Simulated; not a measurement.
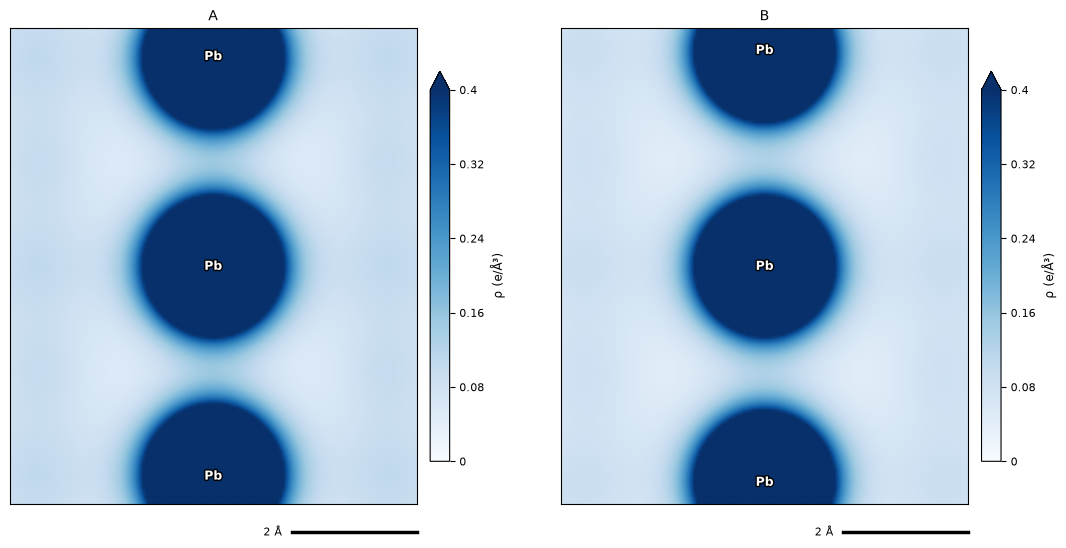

Pb. The valence electron density of two cells that differ in size, on the (100) plane of each (indices in the axes of the calculation cell), at one length scale and on one colour scale: B has 33.7 Å³ an atom and A 30.9.

All numbers below come from DFT, BLYP, plane waves (420 eV) with PAW, scalar-relativistic.

> What does the compression do to the bonding and the properties?

From the larger cell to the smaller, one Pb–Pb contact goes from 3.46 to 3.36 Å, and the density at its midpoint from 0.13 to 0.15 e/Å³; the pressure goes from 1.4 to 5 GPa.

Of two timed runs behind this (BLYP equation of state; inputs of 3 atoms), the shorter took 4.9 s of wall time and the longer 5.2 s, on 2 threads (processor not recorded). The program was a development build.
